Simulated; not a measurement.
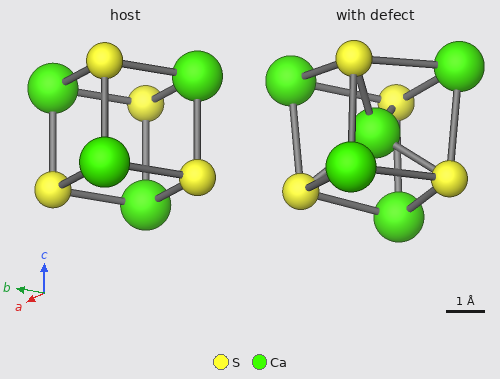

Left: perfect CaS. Right: the same region with one point defect, after relaxing the atoms in a supercell of 64 sites. Style: ball-and-stick. Shown: the atoms within 3.3 Å of one point, from a free direction.

The calculation used DFT, PBEsol, PAW, plane waves. Set-up: plane-wave cutoff 420 eV; k-point mesh 1 × 1 × 1; mesh shifted by (0.25, 0.25, 0.25); no spin polarisation. Fermi-Dirac smearing of 0.01 eV. The axes drawn are those of the host's conventional cell.

What kind of defect was made?

An extra calcium atom is put between the host's atoms (an interstitial).

The charge state of the cell is 0.

What does the relaxation do around it?

The Ca atom starts with 4 Ca at 2.44 Å, 4 S at 2.44 Å around its place and ends with 4 S at 2.51 Å, 4 Ca at 2.84 Å. Of the host's atoms, a calcium atom moves furthest from its site, by 0.41 Å.

Time and hardware: the PBEsol relaxation behind this (65 atoms in its input) needed 7.5 s of wall time on one NVIDIA GB300 GPU, with 8 threads of Arm Neoverse V2. The machine was shared, so the time is rough. The program was a development build.
